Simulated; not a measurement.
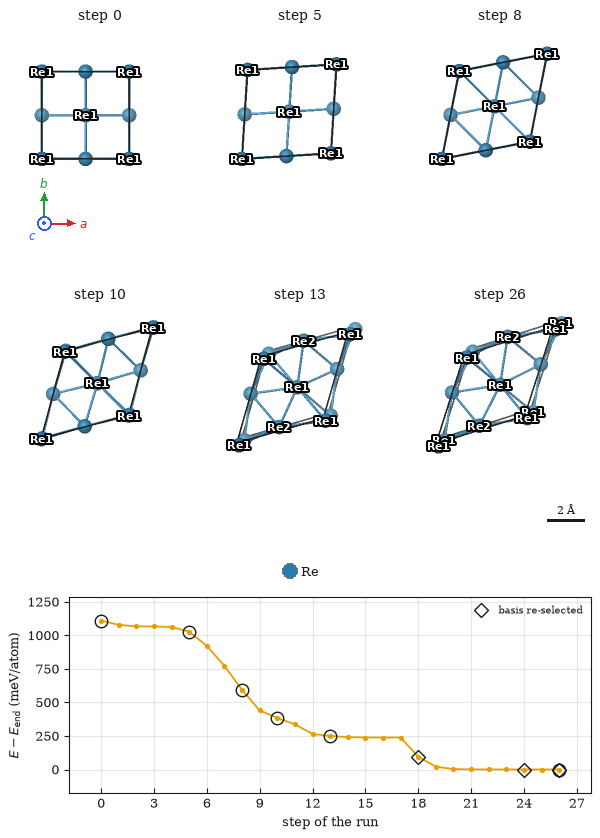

Frames of a relaxation of crystalline Re (a generated structure, set up in I4_1/amd), marked on the history of the run. The picture is a ball-and-stick view of the conventional cell (2 times the calculation's cell), seen along the c axis. Lengths and directions refer to the drawn axes.

Phase: beta-Sn type.

Computed with an electronic-structure code, DFT, LDA (PW92), plane waves (420 eV) with PAW, scalar-relativistic. Set-up: plane-wave cutoff 420 eV; k-point mesh 13 × 13 × 9; occupations fermi dirac; smearing width 0.1 eV; no spin polarisation; cell and atoms relaxed; force threshold 0.01 eV/Å; at most 60 steps.

What happens along the run?

The largest moves relative to the cell, 0.20 Å, are those of Re1 and Re2. Re1 goes along [1 −1 0]. The drawn cell changes as follows: a = b 4.837 → 5.195 Å (+7.4 %), c 2.641 → 2.739 Å (+3.7 %), α 90.0° → 105.3°, β 90.0° → 105.3°, γ 90.0° → 54.3°; the volume changes by −7.2 %. Among the contacts that change: Re1–Re1 3.666 → 2.738 Å, Re1–Re2 3.126 → 2.715 Å, Re1–Re2 (another image) 2.507 → 2.715 Å, Re1–Re1 (another image) 2.641 → 2.739 Å. New near contacts form: Re1–Re1 (3.67 → 2.74 Å), Re2–Re2 (3.67 → 2.74 Å). The space group (tolerance 0.01 Å) goes from I4_1/amd (No. 141) to P6_3/mmc (No. 194). Over 23 accepted moves (26 points after the start) the energy falls by 1110 meV per atom. The largest force component goes from 0.0092 to under 0.0001 eV/Å. Pressure: 7.52 GPa at the start and 0.00 GPa at the end. At 3 points the geometry stayed and the basis and grid were re-selected for the new cell (energy shift of 143 meV per atom at most each time). The program noted that a PAW file was made for another functional than the run's. Energy changes below include the shifts from bases selected anew. From step 0 to 5: volume −0.8 %, energy −83.3 meV per atom. From step 5 to 8: volume −4.0 %, energy −433 meV per atom. From step 8 to 10: Re atoms move most (0.03 Å), volume −2.5 %, energy −209 meV per atom. From step 10 to 13: Re atoms move most (0.15 Å), volume −2.9 %, energy −134 meV per atom. From step 13 to 26: Re atoms move most (0.02 Å), volume +3.0 %, energy −250 meV per atom.

| step | E − E(0), meV/atom | largest force component, eV/Å | pressure, GPa | volume, Å³/atom | note |
| --- | --- | --- | --- | --- | --- |
| 0 | 0.00 | 0.0092 | 7.52 | 15.450 |  |
| 1 | -31.67 | 0.0051 | -8.32 | 16.226 |  |
| 2 | -43.37 | 0.0050 | -1.51 | 15.858 |  |
| 3 | -44.00 | 0.0053 | 0.11 | 15.777 |  |
| 4 | -47.45 | 0.0076 | 2.80 | 15.637 |  |
| 5 | -83.29 | 0.0001 | 7.73 | 15.321 |  |
| 6 | -188.94 | 0.0154 | 5.54 | 15.210 |  |
| 7 | -337.01 | 0.0256 | 3.94 | 15.009 |  |
| 8 | -516.75 | 0.0142 | 4.51 | 14.702 |  |
| 9 | -669.93 | 0.0140 | 8.04 | 14.329 |  |
| 10 | -725.86 | 0.1119 | 2.62 | 14.330 |  |
| 11 | -773.52 | 0.2748 | -2.90 | 14.386 |  |
| 12 | -845.31 | 0.1927 | -7.16 | 14.364 |  |
| 13 | -859.82 | 0.0522 | 2.39 | 13.918 |  |
| 14 | -868.93 | 0.0850 | 1.53 | 14.050 |  |
| 15 | -871.67 | 0.0121 | -0.08 | 14.065 |  |
| 16 | -871.74 | 0.0001 | -0.04 | 14.070 |  |
| 17 | -871.74 | 0.0001 | 0.01 | 14.068 |  |
| 18 | -1014.91 | 0.0604 | 10.36 | 14.068 | same geometry, new basis |
| 19 | -1089.07 | 0.0191 | 4.49 | 14.199 |  |
| 20 | -1106.85 | 0.0512 | 2.72 | 14.238 |  |
| 21 | -1109.49 | 0.0022 | 0.43 | 14.318 |  |
| 22 | -1109.51 | 0.0004 | -0.04 | 14.334 |  |
| 23 | -1109.51 | 0.0000 | 0.00 | 14.333 |  |
| 24 | -1110.07 | 0.0002 | 0.06 | 14.333 | same geometry, new basis |
| 25 | -1110.07 | 0.0001 | 0.00 | 14.335 |  |
| 26 | -1110.07 | 0.0001 | 0.00 | 14.335 | same geometry, new basis |

The run behind this (2 atoms in its input) needed 61 s (wall time) on 2 threads of AMD EPYC 9R45 (Zen 5). The host was shared, so the time is rough. The program was a development build.
